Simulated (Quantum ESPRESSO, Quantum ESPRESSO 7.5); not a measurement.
**puckered SnSe, 1 layer: a series in strain along the first axis**

What law, if any, do the results for puckered SnSe, 1 layer follow against strain along the first axis?

Method: plane-wave DFT, PBE, GBRV ultrasoft pseudopotentials, in Quantum ESPRESSO 7.5.

## (1) Set-up

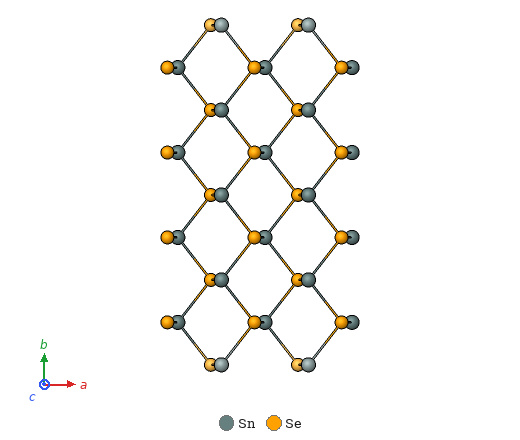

The cell as given, from above (tin teal, selenium orange). 2×3×1 cells are drawn. Some periodic images of atoms are drawn too.

The cell holds 4 atoms: 2 Sn and 2 Se. Its edges and angles: a = 4.400 Å, b = 4.290 Å, c = 17.794 Å, α = 90.0°, β = 90.0°, γ = 90.0°. It derives from SnSe. Vacuum lies along c.

Set-up: Cell and atoms are first relaxed; each strained cell is then held, the other axis too, and the atoms relax in it. A periodic run with 15 Å of vacuum in the starting cell gives the vacuum levels, and bands follow along a path.

Members -2, -1, 0, 1 and 2 took the same steps and show in the table alone.

## (2) Relaxing cell and ions of the reference

What the set-up leaves free in this member is relaxed.

Contents of ref.relax.in:

```
&control
  prefix = 'ref.relax'
  outdir = './out'
  pseudo_dir = './pseudo'
  nstep = 80
  forc_conv_thr = 0.0004
  calculation = 'vc-relax'
  etot_conv_thr = 1e-06
/
&system
  ibrav = 0
  nat = 4
  ntyp = 2
  ecutwfc = 50
  ecutrho = 250
  occupations = 'smearing'
  smearing = 'fd'
  degauss = 0.004
/
&electrons
  conv_thr = 1e-09
  mixing_beta = 0.4
  electron_maxstep = 120
  mixing_mode = 'plain'
/
&ions
/
&cell
  cell_dofree = '2Dxy'
  press_conv_thr = 0.3
/
ATOMIC_SPECIES
  Sn  118.7100  sn_pbe_v1.4.uspp.F.UPF
  Se  78.9710  se_pbe_v1.uspp.F.UPF
CELL_PARAMETERS angstrom
  4.40000000000000 0.00000000000000 0.00000000000000
  0.00000000000000 4.29000000000000 0.00000000000000
  0.00000000000000 0.00000000000000 17.79360000000000
ATOMIC_POSITIONS crystal
  Sn  0.060000000000 0.000000000000 0.421499865120
  Se  0.440000000000 0.500000000000 0.427119863322
  Se  0.940000000000 0.000000000000 0.572880136678
  Sn  0.560000000000 0.500000000000 0.578500134880
K_POINTS automatic
  8 8 1 0 0 0
```

Started as:

```bash
OMP_NUM_THREADS=1 mpirun -n 4 pw.x -nk 4 -in ref.relax.in > ref.relax.out
```

What it wrote:

```text
Program PWSCF v.7.5 starts
[citation notice left out]

     Parallel version (MPI & OpenMP), running on       4 processor cores
     Number of MPI processes:                 4
     Threads/MPI process:                     1

     MPI processes distributed on     1 nodes
[...]
Current dimensions of program PWSCF are:
     Max number of different atomic species (ntypx) = 10
     Max number of k-points (npk) =  40000
     Max angular momentum in pseudopotentials (lmaxx) =  4
     Message from routine setup:
     using ibrav=0 with symmetry is DISCOURAGED, use correct ibrav instead

     K-points division:     npool     =       4
     Subspace diagonalization in iterative solution of the eigenvalue problem:
     a serial algorithm will be used

     G-vector sticks info
     --------------------
     sticks:   dense  smooth     PW     G-vecs:    dense   smooth      PW
     Sum        1337    1073    311               151245   108151   16847

     Using Slab Decomposition

     bravais-lattice index     =            0
     lattice parameter (alat)  =       8.3148  a.u.
     unit-cell volume          =    2266.5766 (a.u.)^3
     number of atoms/cell      =            4
     number of atomic types    =            2
     number of electrons       =        40.00
     number of Kohn-Sham states=           24
     kinetic-energy cutoff     =      50.0000  Ry
     charge density cutoff     =     250.0000  Ry
     scf convergence threshold =      1.0E-09
     mixing beta               =       0.4000
     number of iterations used =            8  plain     mixing
     energy convergence thresh.=      1.0E-06
     force convergence thresh. =      4.0E-04
     press convergence thresh. =      3.0E-01
     Exchange-correlation= SLA  PW   PBE  PBE
                           (   1   4   3   4   0   0   0)
     nstep                     =           80

     celldm(1)=   8.314795  celldm(2)=   0.000000  celldm(3)=   0.000000
     celldm(4)=   0.000000  celldm(5)=   0.000000  celldm(6)=   0.000000

     crystal axes: (cart. coord. in units of alat)
               a(1) = (   1.000000   0.000000   0.000000 )
               a(2) = (   0.000000   0.975000   0.000000 )
               a(3) = (   0.000000   0.000000   4.044000 )

     reciprocal axes: (cart. coord. in units 2 pi/alat)
               b(1) = (  1.000000  0.000000  0.000000 )
               b(2) = (  0.000000  1.025641  0.000000 )
               b(3) = (  0.000000  0.000000  0.247280 )

     PseudoPot. # 1 for Sn read from file:
     ./pseudo/sn_pbe_v1.4.uspp.F.UPF
     Pseudo is Ultrasoft + core correction, Zval = 14.0
     Generated by new atomic code, or converted to UPF format
     Using radial grid of  891 points,  6 beta functions with:
                l(1) =   0
                l(2) =   0
                l(3) =   1
                l(4) =   1
                l(5) =   2
                l(6) =   2
     Q(r) pseudized with  8 coefficients,  rinner =    1.350   1.350   1.350
                                                       1.350   1.350

     PseudoPot. # 2 for Se read from file:
     ./pseudo/se_pbe_v1.uspp.F.UPF
     Pseudo is Ultrasoft + core correction, Zval =  6.0
     Generated by new atomic code, or converted to UPF format
     Using radial grid of  877 points,  6 beta functions with:
                l(1) =   0
                l(2) =   0
                l(3) =   1
                l(4) =   1
                l(5) =   2
                l(6) =   2
     Q(r) pseudized with  8 coefficients,  rinner =    1.300   1.300   1.300
                                                       1.300   1.300

     atomic species   valence    mass     pseudopotential
     Sn               14.00   118.71000     Sn( 1.00)
     Se                6.00    78.97100     Se( 1.00)

      4 Sym. Ops. (no inversion) found ( 2 have fractional translation)

   Cartesian axes

     site n.     atom                  positions (alat units)
         1        Sn     tau(   1) = (   0.0600000   0.0000000   1.7045455  )
         2        Se     tau(   2) = (   0.4400000   0.4875000   1.7272727  )
         3        Se     tau(   3) = (   0.9400000   0.0000000   2.3167273  )
         4        Sn     tau(   4) = (   0.5600000   0.4875000   2.3394545  )

     number of k points=    25  Fermi-Dirac smearing, width (Ry)=  0.0040
                       cart. coord. in units 2pi/alat
        k(    1) = (   0.0000000   0.0000000   0.0000000), wk =   0.0312500
        k(    2) = (   0.0000000   0.1282051   0.0000000), wk =   0.0625000
        k(    3) = (   0.0000000   0.2564103   0.0000000), wk =   0.0625000
        k(    4) = (   0.0000000   0.3846154   0.0000000), wk =   0.0625000
        k(    5) = (   0.0000000  -0.5128205   0.0000000), wk =   0.0312500
        k(    6) = (   0.1250000   0.0000000   0.0000000), wk =   0.0625000
        k(    7) = (   0.1250000   0.1282051   0.0000000), wk =   0.1250000
        k(    8) = (   0.1250000   0.2564103   0.0000000), wk =   0.1250000
        k(    9) = (   0.1250000   0.3846154   0.0000000), wk =   0.1250000
        k(   10) = (   0.1250000  -0.5128205   0.0000000), wk =   0.0625000
[...]
k(   25) = (  -0.5000000  -0.5128205   0.0000000), wk =   0.0312500

     Dense  grid:   151245 G-vectors     FFT dimensions: (  48,  48, 180)

     Smooth grid:   108151 G-vectors     FFT dimensions: (  40,  40, 160)

     Estimated max dynamical RAM per process >     272.07 MB

     Estimated total dynamical RAM >     977.52 MB

     Check: negative core charge=   -0.000001

     Initial potential from superposition of free atoms

     starting charge      37.9998, renormalised to      40.0000

     negative rho (up, down):  3.232E-04 0.000E+00
     Starting wfcs are   26 randomized atomic wfcs

     total cpu time spent up to now is        8.4 secs

     per-process dynamical memory:   141.1 Mb

     Self-consistent Calculation

     iteration #  1     ecut=    50.00 Ry     beta= 0.40
     Davidson diagonalization with overlap
     ethr =  1.00E-02,  avg # of iterations =  3.2

     negative rho (up, down):  1.112E-04 0.000E+00

     total cpu time spent up to now is       17.5 secs

     total energy              =    -405.58614030 Ry
     estimated scf accuracy    <       1.25754436 Ry

     iteration #  2     ecut=    50.00 Ry     beta= 0.40
[...]
negative rho (up, down):  2.086E-04 0.000E+00

[...]
total energy              =    -405.77183583 Ry
     estimated scf accuracy    <       0.10556456 Ry

     iteration #  3     ecut=    50.00 Ry     beta= 0.40
[...]
NEW-OLD atomic charge density approx. for the potential
     New effective cutoffs (rho, wfc):  249.72   49.98

     Check: negative core charge=   -0.000001

     negative rho (up, down):  4.539E-04 0.000E+00

     total cpu time spent up to now is      224.4 secs

     per-process dynamical memory:   151.2 Mb

     Self-consistent Calculation

     iteration #  1     ecut=    50.00 Ry     beta= 0.40
     Davidson diagonalization with overlap
     ethr =  1.00E-06,  avg # of iterations = 10.0

     negative rho (up, down):  4.520E-04 0.000E+00

     total cpu time spent up to now is      241.9 secs

     total energy              =    -405.80305793 Ry
     estimated scf accuracy    <       0.00009464 Ry

[...]
iteration #  7     ecut=    50.00 Ry     beta= 0.40
[...]
negative rho (up, down):  4.562E-04 0.000E+00

[...]
End of self-consistent calculation

[...]
the Fermi energy is    -0.0814 ev

!    total energy              =    -405.80308089 Ry
     estimated scf accuracy    <          2.1E-10 Ry
     smearing contrib. (-TS)   =      -0.00000007 Ry
     internal energy E=F+TS    =    -405.80308083 Ry

     The total energy is F=E-TS. E is the sum of the following terms:
     one-electron contribution =    -988.86852788 Ry
     hartree contribution      =     506.87716564 Ry
     xc contribution           =    -145.30580870 Ry
     ewald contribution        =     221.49409011 Ry

     convergence has been achieved in   7 iterations

     negative rho (up, down):  4.562E-04 0.000E+00

     Forces acting on atoms (cartesian axes, Ry/au):

     atom    1 type  1   force =    -0.01810390    0.00000000   -0.00367485
     atom    2 type  2   force =     0.01810390    0.00000000   -0.00040460
     atom    3 type  2   force =     0.01810390    0.00000000    0.00040460
     atom    4 type  1   force =    -0.01810390    0.00000000    0.00367485

     Total force =     0.036583     Total SCF correction =     0.000066

     Computing stress (Cartesian axis) and pressure

     negative rho (up, down):  4.562E-04 0.000E+00
          total   stress  (Ry/bohr**3)                   (kbar)     P=        1.66
   0.00003577   0.00000000   0.00000000            5.26        0.00        0.00
   0.00000000   0.00001385   0.00000000            0.00        2.04        0.00
   0.00000000   0.00000000  -0.00001585            0.00        0.00       -2.33

     Energy error            =      3.0E-03 Ry
     Gradient error          =      1.8E-02 Ry/Bohr
     Cell gradient error     =      5.3E+00 kbar

     number of scf cycles    =   3
     number of bfgs steps    =   2

     enthalpy           old  =    -405.8000582183 Ry
     enthalpy           new  =    -405.8030808922 Ry

     CASE: enthalpy          _new < enthalpy          _old

     new trust radius        =       0.0500567580 bohr
     new conv_thr            =       0.0000000005 Ry

     new unit-cell volume =   2288.65232 a.u.^3 (   339.14328 Ang^3 )
     density =      1.93580 g/cm^3

CELL_PARAMETERS (angstrom)
   4.426687524   0.000000000   0.000000000
   0.000000000   4.305667919   0.000000000
   0.000000000   0.000000000  17.793600000

ATOMIC_POSITIONS (crystal)
Sn               0.0467075232        0.0000000000        0.4207496138
Se               0.4532924768        0.5000000000        0.4270382648
Se               0.9532924768        0.0000000000        0.5729617352
Sn               0.5467075232        0.5000000000        0.5792503862

[...]
NEW-OLD atomic charge density approx. for the potential
     New effective cutoffs (rho, wfc):  249.69   49.98

     Check: negative core charge=   -0.000001

     negative rho (up, down):  4.617E-04 0.000E+00

     total cpu time spent up to now is      321.9 secs

     per-process dynamical memory:   151.2 Mb

[...]
!    total energy              =    -405.80610092 Ry
[...]
Total force =     0.021962     Total SCF correction =     0.000045
[...]
number of bfgs steps    =   3
[...]
new trust radius        =       0.0698636300 bohr
[...]
!    total energy              =    -405.80795947 Ry
[...]
Total force =     0.007441     Total SCF correction =     0.000066
[...]
number of bfgs steps    =   4
[...]
new trust radius        =       0.0246308040 bohr
[...]
!    total energy              =    -405.80823558 Ry
[...]
Total force =     0.004828     Total SCF correction =     0.000004
[...]
number of bfgs steps    =   5
[...]
new trust radius        =       0.0271021155 bohr
[...]
!    total energy              =    -405.80852753 Ry
[...]
Total force =     0.003650     Total SCF correction =     0.000034
[...]
number of bfgs steps    =   6
[...]
new trust radius        =       0.0406289219 bohr
[...]
!    total energy              =    -405.81007705 Ry
[...]
Total force =     0.002489     Total SCF correction =     0.000008
[...]
number of bfgs steps    =  18
[...]
new trust radius        =       0.0238323937 bohr
[...]
Self-consistent Calculation

     iteration #  1     ecut=    50.00 Ry     beta= 0.40
     Davidson diagonalization with overlap
     ethr =  1.00E-06,  avg # of iterations =  8.8

     negative rho (up, down):  3.926E-04 0.000E+00

     total cpu time spent up to now is     2110.4 secs

     total energy              =    -405.81008535 Ry
     estimated scf accuracy    <       0.00008758 Ry

[...]
iteration #  9     ecut=    50.00 Ry     beta= 0.40
[...]
negative rho (up, down):  3.933E-04 0.000E+00

[...]
End of self-consistent calculation

          k = 0.0000 0.0000 0.0000 ( 13503 PWs)   bands (ev):

   -21.6372 -21.6311 -21.6303 -21.6281 -21.6205 -21.6037 -21.6020 -21.6009
   -21.5878 -21.5862 -13.7305 -12.6876  -6.5291  -5.6202  -3.7943  -3.4948
    -3.3964  -2.2924  -2.2193  -0.9931   1.1548   3.2282   3.3371   3.9734

          k = 0.0000 0.1292 0.0000 ( 13508 PWs)   bands (ev):

   -21.6350 -21.6299 -21.6293 -21.6290 -21.6220 -21.6040 -21.6019 -21.5998
   -21.5888 -21.5865 -13.6597 -12.6733  -6.7813  -5.8920  -3.8110  -3.3841
    -3.1770  -2.2164  -1.8488  -1.0370   1.1860   3.1334   3.4114   3.4531

          k = 0.0000 0.2585 0.0000 ( 13522 PWs)   bands (ev):

   -21.6314 -21.6312 -21.6283 -21.6264 -21.6227 -21.6049 -21.6015 -21.5973
   -21.5917 -21.5873 -13.4612 -12.6588  -7.2719  -6.5272  -3.6463  -3.0486
    -2.7240  -2.0006  -1.1947  -1.1160   1.3549   1.8545   2.3680   3.0730

          k = 0.0000 0.3877 0.0000 ( 13578 PWs)   bands (ev):

   -21.6339 -21.6318 -21.6277 -21.6247 -21.6169 -21.6073 -21.6000 -21.5947
   -21.5943 -21.5888 -13.1808 -12.7160  -7.6099  -7.1744  -3.2617  -2.5615
    -2.4427  -1.8414  -1.2150  -0.3542   0.7263   1.5882   1.7503   2.0203

          k = 0.0000-0.5170 0.0000 ( 13582 PWs)   bands (ev):

   -21.6341 -21.6341 -21.6253 -21.6253 -21.6111 -21.6111 -21.5976 -21.5976
   -21.5912 -21.5912 -12.9009 -12.9009  -7.5815  -7.5815  -2.7771  -2.7771
    -2.0399  -2.0399  -0.6243  -0.6243   0.9474   0.9474   1.5674   1.5674

          k = 0.1273 0.0000 0.0000 ( 13525 PWs)   bands (ev):

   -21.6363 -21.6294 -21.6290 -21.6287 -21.6221 -21.6038 -21.6010 -21.6010
   -21.5881 -21.5872 -13.6625 -12.6773  -6.7967  -5.9070  -3.8148  -3.2814
    -3.2330  -2.1355  -1.8888  -1.0440   1.1821   3.1325   3.4189   3.4816

[...]
-21.5891 -21.5891 -12.7648 -12.7648  -7.1863  -7.1863  -3.9
[key lines of the parts left out:]
total energy              =    -405.81011168 Ry
the Fermi energy is     0.2288 ev
convergence has been achieved in  10 iterations
```

Wall time 46 min (4 MPI ranks of Intel Xeon Platinum 8259CL at 2.50GHz (Skylake/Cascade Lake), shared host); peak memory 1.1 GiB.

Step by step (22 of 25):

```
step  energy less that of the first step (eV)  largest force (eV/Å)  volume (Å³)
   1                                   0.0000                0.7774       335.87
   2                                  -0.0487                0.6253       336.92
   3                                  -0.0898                0.4750       337.91
   4                                  -0.1309                0.2830       339.14
   6                                  -0.1600                0.0780       340.17
   7                                  -0.1639                0.0657       339.32
   8                                  -0.1698                0.0488       337.12
   9                                  -0.1755                0.0861       333.55
  10                                  -0.1784                0.1022       330.63
  11                                  -0.1800                0.0933       329.21
  12                                  -0.1818                0.0600       328.31
  14                                  -0.1825                0.0247       328.78
  15                                  -0.1829                0.0408       328.78
  16                                  -0.1832                0.0534       328.49
  17                                  -0.1836                0.0596       328.01
  18                                  -0.1843                0.0544       327.36
  19                                  -0.1850                0.0359       326.96
  20                                  -0.1855                0.0163       327.01
  22                                  -0.1858                0.0079       327.72
  23                                  -0.1859                0.0067       327.82
  24                                  -0.1859                0.0051       327.74
  25                                  -0.1675                0.0052       327.74
```

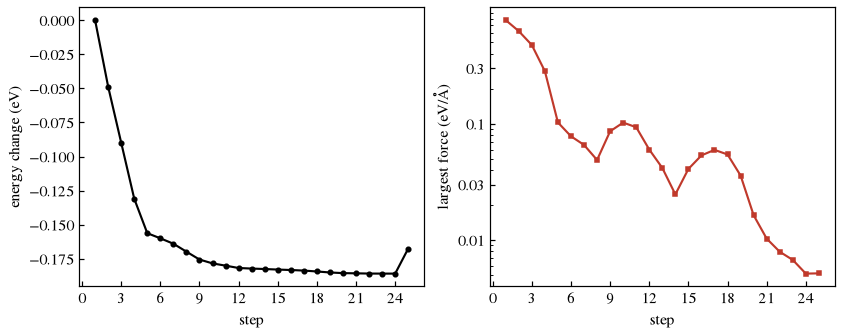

Energy and largest force along the relaxation.

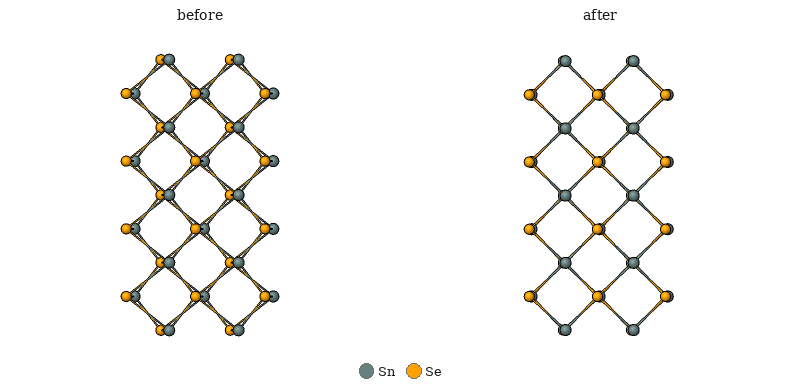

The structure before and after the relaxation, drawn at the same scale.

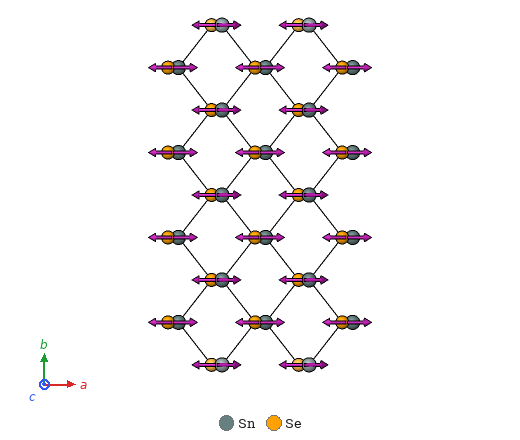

Displacements in the relaxation, exaggerated, measured against the changing cell; the longest in the cell stands for 0.20 Å. 2×3×1 cells are drawn. Some periodic images of atoms are drawn too.

```
cell as run  before  after  change
      a (Å)   4.400  4.320  -1.8 %
      b (Å)   4.290  4.264  -0.6 %
```

The atoms that moved most (Å, along periodic axes as changes of fractional coordinates times the final cell, across vacuum about the mean position):

```
atom      dx     dy      dz  length
 Se3   0.187  0.000   0.056   0.195
 Se2   0.187  0.000  -0.056   0.195
 Sn1  -0.187  0.000   0.025   0.189
 Sn4  -0.187  0.000  -0.025   0.189
```

 The last row is no step: it is a fresh SCF in the final cell with a new plane-wave basis, +18 meV from the row before, a sign that the cell is biased by the basis (Pulay stress).

This step gave:

```
free energy  : -5521.3098 eV
Fermi energy : 0.2122 eV
```

[end of part 1 of 8]

[Logs are printed without paths, hosts, clocks, repeated set-up lines and the standing remarks that a program may print on its own settings, such as how far it seeks lower states.]

[Hosts, paths, dates, database ids (printed as entryN), source tags and the programs' standing remarks are cut or masked in the printed files.]

[Maps of the electrostatic potential energy from the unnamed code leave out the sawtooth potential of an applied field or a dipole correction, so their vacuum need not be flat; planar profiles and work functions include it.]
